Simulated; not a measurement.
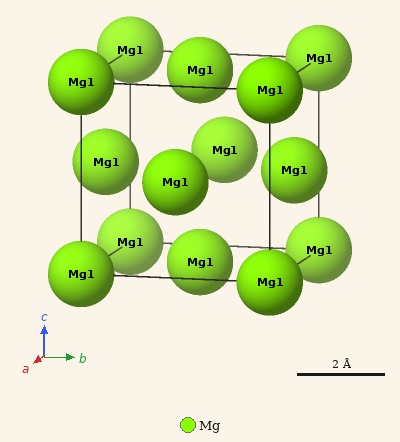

Figure 1. The input geometry of run 1 (spheres-only view of the cell 4 times as large as that of the calculation, set on its symmetry axes, seen slightly off an axis; atoms are numbered from 1 in the order of the input).

# Two runs on Mg

System: Mg (Fm-3m, 1 atom in the cell).
Method of run 1: DFT PBE, scalar-relativistic, plane waves, PAW, no spin polarisation.

The structure was made by a generator; it need not be a known phase. Text and figures count atoms from 1; the logs count them from 0 in places.

## Input file, run 1
```yaml
crystal:
  lattice:
    - [0.0, 2.2656375687, 2.2656375687]
    - [2.2656375687, 0.0, 2.2656375687]
    - [2.2656375687, 2.2656375687, 0.0]
  atoms:
    - { symbol: Mg, position: [0.0, 0.0, 0.0] }
basis:
  ecutwfc: 420
  ecutrho_ratio: 4
kpoints:
  mp_grid: { grid: [8, 8, 8] }
hamiltonian:
  xc: pbe
scf:
  occupations: { method: gaussian, width: 0.05 }
output:
  forces: true
  stress: true
  eigenvalues: true
```

Hardware: 2 threads of an x86-64 CPU, shared host.

## Output, shortened to warnings, some set-up lines, iterations and results (run 1)
```
Basis set: ecut = 420 eV, 459 PW (Γ), exchange–correlation on 48×48×48 points (8 copies of the dense FFT grid, shifted against one another)
Symmetry: 48 space group operations
k-points: 29 of 512
Initial density: superposition of atomic densities (neutral atoms: chi_scale 0, normalization atom), corrected by the library's trained network
[...]
SCF iter   1: F=—  HF=-1923.788734 eV  |F-HF|=—  |Δ(HF+E_count)|=         —  Δρ=5.23e-4  dr2=3.79e-5  ethr=1.77e-3  ⟨swp⟩=5.8  Hψ=1875  notcnv=0
SCF iter   2: F=—  HF=-1923.788851 eV  |F-HF|=—  |Δ(HF+E_count)|=   1.18e-4  Δρ=3.15e-4  dr2=1.37e-5  ethr=3.79e-7  ⟨swp⟩=2.6  Hψ=659  notcnv=0
SCF iter   3: F=—  HF=-1923.788860 eV  |F-HF|=—  |Δ(HF+E_count)|=   9.08e-6  Δρ=9.68e-5  dr2=8.53e-7  ethr=1.37e-7  ⟨swp⟩=2.0  Hψ=372  notcnv=0
SCF iter   4: F=—  HF=-1923.788859 eV  |F-HF|=—  |Δ(HF+E_count)|=   6.44e-7  Δρ=3.78e-5  dr2=1.12e-7  ethr=8.53e-9  ⟨swp⟩=2.0  Hψ=399  notcnv=0
SCF iter   5: F=-1923.788859 eV  HF=-1923.788859 eV  |F-HF|=4.59e-9  |Δ(HF+E_count)|=   1.37e-7  Δρ=6.19e-6  dr2=3.11e-9  ethr=1.12e-9  ⟨swp⟩=2.0  Hψ=376  notcnv=0
SCF iter   6: F=-1923.788859 eV  HF=-1923.788859 eV  |F-HF|=1.18e-10  |Δ(HF+E_count)|=   2.79e-9  Δρ=8.57e-7  dr2=7.13e-11  ethr=3.11e-11  ⟨swp⟩=2.1  Hψ=823  notcnv=0
SCF 1 converged in 6 iterations: F = -1923.788859 eV  dr2 = 7.13e-11
SCF converged after 6 iterations
Free energy (F): -1923.788859 eV
Harris-Foulkes:  -1923.788859 eV  (|F-HF|=1.18e-10)
Internal energy: -1923.787387 eV  (E = F + TS)
E sigma→0 (E₀):  -1923.788123 eV
Entropy (-TS):   -0.001473 eV (-1.473 meV/atom)
Fermi energy:    5.244444 eV
--- Per-component energies (eV) ---
  E_band       = -358.571541
  E_kinetic    = 74.753962
  E_local      = -1625.618470  (includes V_loc(G=0)·N_el)
  E_nonlocal   = 95.756669
  E_hartree    = 580.763612
  E_xc         = -28.358267
  E_vxc        = -36.580936  (∫ρ·V_xc dr)
  E_paw        = -292.588093  (= ΣΔE_a)
  E_vpaw       = -28.409702  (= ΣTr[D̂ρ^β])
  E_aug_tail   = -0.000004  (compensation charges beyond the density's cutoff)
  E_ewald      = -728.496797
  E_smearing   = -0.001473  (= −TS)
  E_closure    = -0.000000  (closes the sum)
  Σ components = -1923.788859   (vs F -1923.788859, Δ=0.00e0)
--- Forces (eV/Å), atoms counted from 1 ---
  atom   1  Mg     0.00000000     0.00000000    -0.00000000
  max |Σ_I F_I| component: 3.18e-32 eV/Å
--- Stress (GPa, compression-positive) ---
       -0.136590      -0.000000      -0.000000
       -0.000000      -0.136590       0.000000
       -0.000000      -0.000000      -0.136590
  P = ⅓ Tr σ = -0.1366 GPa (-1.366 kbar)
```

For run 2 the input was changed thus:
```diff
-    - [0.0, 2.2656375687, 2.2656375687]
-    - [2.2656375687, 0.0, 2.2656375687]
-    - [2.2656375687, 2.2656375687, 0.0]
+    - [0.0, 2.2626126818, 2.2626126818]
+    - [2.2626126818, 0.0, 2.2626126818]
+    - [2.2626126818, 2.2626126818, 0.0]
```

What does this change do to the results?

With the same functional and potentials, run 2 lies 0.04 meV per atom lower. The volume per atom goes from 23.26 to 23.17 Å³. The cell is scaled evenly with the atoms at fixed fractional positions, so −ΔP/Δ ln V estimates the bulk modulus midway between the two volumes: about 34 GPa. The number of SCF iterations is the same.

## Output, shortened to warnings, some set-up lines, iterations and results (run 2)
```
Basis set: ecut = 420 eV, 459 PW (Γ), exchange–correlation on 48×48×48 points (8 copies of the dense FFT grid, shifted against one another)
Symmetry: 48 space group operations
k-points: 29 of 512
Initial density: superposition of atomic densities (neutral atoms: chi_scale 0, normalization atom), corrected by the library's trained network
[...]
SCF iter   1: F=—  HF=-1923.788777 eV  |F-HF|=—  |Δ(HF+E_count)|=         —  Δρ=5.16e-4  dr2=3.59e-5  ethr=1.77e-3  ⟨swp⟩=5.8  Hψ=1872  notcnv=0
SCF iter   2: F=—  HF=-1923.788891 eV  |F-HF|=—  |Δ(HF+E_count)|=   1.14e-4  Δρ=3.12e-4  dr2=1.33e-5  ethr=3.59e-7  ⟨swp⟩=2.6  Hψ=658  notcnv=0
SCF iter   3: F=—  HF=-1923.788900 eV  |F-HF|=—  |Δ(HF+E_count)|=   9.02e-6  Δρ=9.89e-5  dr2=8.65e-7  ethr=1.33e-7  ⟨swp⟩=2.0  Hψ=372  notcnv=0
SCF iter   4: F=—  HF=-1923.788899 eV  |F-HF|=—  |Δ(HF+E_count)|=   7.15e-7  Δρ=3.87e-5  dr2=1.21e-7  ethr=8.65e-9  ⟨swp⟩=2.0  Hψ=397  notcnv=0
SCF iter   5: F=-1923.788899 eV  HF=-1923.788899 eV  |F-HF|=5.51e-9  |Δ(HF+E_count)|=   1.41e-7  Δρ=6.76e-6  dr2=3.91e-9  ethr=1.21e-9  ⟨swp⟩=2.0  Hψ=376  notcnv=0
SCF iter   6: F=-1923.788899 eV  HF=-1923.788899 eV  |F-HF|=1.09e-10  |Δ(HF+E_count)|=   3.59e-9  Δρ=8.27e-7  dr2=7.05e-11  ethr=3.91e-11  ⟨swp⟩=2.1  Hψ=823  notcnv=0
SCF 1 converged in 6 iterations: F = -1923.788899 eV  dr2 = 7.05e-11
SCF converged after 6 iterations
Free energy (F): -1923.788899 eV
Harris-Foulkes:  -1923.788899 eV  (|F-HF|=1.09e-10)
Internal energy: -1923.787463 eV  (E = F + TS)
E sigma→0 (E₀):  -1923.788181 eV
Entropy (-TS):   -0.001436 eV (-1.436 meV/atom)
Fermi energy:    5.276851 eV
--- Per-component energies (eV) ---
  E_band       = -358.211936
  E_kinetic    = 74.780213
  E_local      = -1624.043169  (includes V_loc(G=0)·N_el)
  E_nonlocal   = 95.756124
  E_hartree    = 580.142228
  E_xc         = -28.374562
  E_vxc        = -36.602695  (∫ρ·V_xc dr)
  E_paw        = -292.577569  (= ΣΔE_a)
  E_vpaw       = -28.386574  (= ΣTr[D̂ρ^β])
  E_aug_tail   = -0.000004  (compensation charges beyond the density's cutoff)
  E_ewald      = -729.470724
  E_smearing   = -0.001436  (= −TS)
  E_closure    = -0.000000  (closes the sum)
  Σ components = -1923.788899   (vs F -1923.788899, Δ=0.00e0)
--- Forces (eV/Å), atoms counted from 1 ---
  atom   1  Mg     0.00000000     0.00000000    -0.00000000
  max |Σ_I F_I| component: 4.11e-32 eV/Å
--- Stress (GPa, compression-positive) ---
        0.001579      -0.000000       0.000000
       -0.000000       0.001579       0.000000
       -0.000000       0.000000       0.001579
  P = ⅓ Tr σ = 0.0016 GPa (0.016 kbar)
```

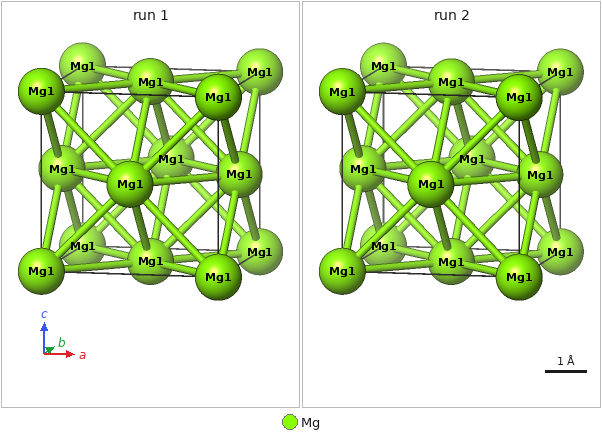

Figure 2. The two input geometries at one scale (ball-and-stick view of the cell 4 times as large as that of the calculation, set on its symmetry axes, seen slightly off an axis). The atoms keep their places relative to the cell (all moves are under 0.005 Å). The drawn cell changes as follows: a = b = c 4.531 → 4.525 Å (−0.1 %); the volume changes by −0.4 %. Among the contacts that change: Mg1–Mg1 3.204 → 3.200 Å.

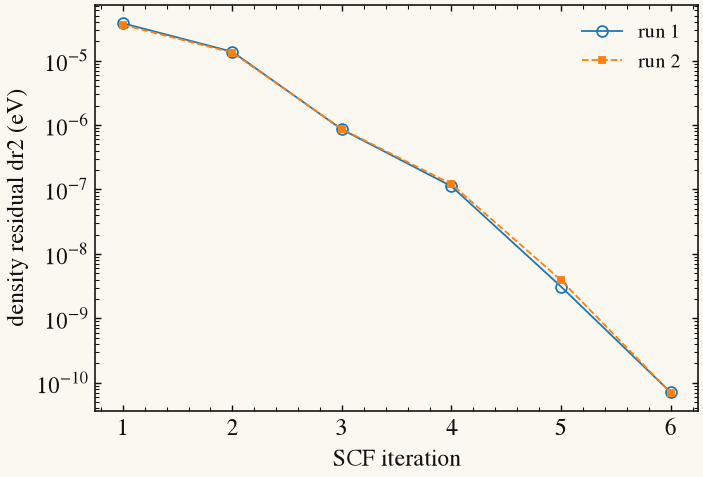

Figure 3. Convergence of the two runs: density residual dr2 against the SCF iteration. Run 1 takes 6 iterations in all, and run 2 takes 6.

## The two runs side by side

```csv
quantity,run 1,run 2
outcome,converged,converged
free energy per atom (eV),−1923.7889,−1923.7889
"energy per atom, smearing taken to zero (eV)",−1923.7881,−1923.7882
gap on the mesh (eV),0.00,0.00
pressure (GPa),−0.14,0.00
volume per atom (Å³),23.26,23.17
largest force (eV/Å),0.000,0.000
SCF iterations,6,6
irreducible k-points,29,29
plane waves at Γ,459,459
```

Cost: of two timed runs behind this (PBE single point), the shorter needed 0.5 s of wall time and the longer 0.59 s, on 2 threads (processor not recorded). The program was a development build.
